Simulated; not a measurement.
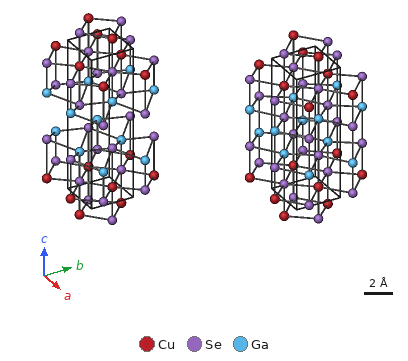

Two geometries of crystalline GaCuSe$_{2}$ (a generated structure, set up in P4/nmm), drawn at one scale. One is the start of a relaxation, the other its converged end. The picture is a ball-and-stick view of the cell of the calculation, seen from a free direction.

The calculation used DFT, r2SCAN, plane waves, PAW. Settings: plane-wave cutoff 500 eV; k-point mesh 6 × 6 × 2; occupations fermi dirac; smearing width 0.02 eV; no spin polarisation; cell and atoms relaxed; force threshold 0.005 eV/Å.

### Which of the two is the end point?

The left one is the relaxed one. The largest moves relative to the cell, 0.40 Å, are those of Ga atoms. Largest moves by element: Ga 0.40 Å, Cu 0.28 Å, Se 0.02 Å. The volume changes by +3.9 %, with a = b 3.720 → 3.551 Å (−4.5 %), c 11.021 → 12.571 Å (+14.1 %). Near-neighbour distances that change, for instance: Ga–Se 3.089 → 3.935 Å, Cu–Se 2.664 → 3.302 Å, Cu–Se 2.635 → 2.514 Å, Cu–Se 2.711 → 2.818 Å. Bond angles that change, for instance: Ga–Se–Ga 168.8° → 150.0°, Se–Ga–Se 168.8° → 150.0°, Se–Ga–Se 95.6° → 105.0°. The space group stays P4/nmm (No. 129). After 17 accepted moves (19 points after the start) the energy has fallen by 0.239 eV per cell of the calculation. The largest force component goes from 0.29 to 0.0021 eV/Å. The pressure goes from −2.17 to 0.00 GPa. The line search rejected the trial step at point 14 of the run, counted from 0. The SCF was repeated once at an unchanged geometry on a basis and grid sized afresh for the cell, which shifted the energy by 4.1 meV per cell of the calculation at most. Cost: 3.9 min on 2 threads of AMD EPYC 7R13 Processor (Zen 3) (shared host), peak memory 1.1 GiB.

Limits of the set-up: layers or molecules are held without a dispersion correction, so any spacing between them is unreliable.
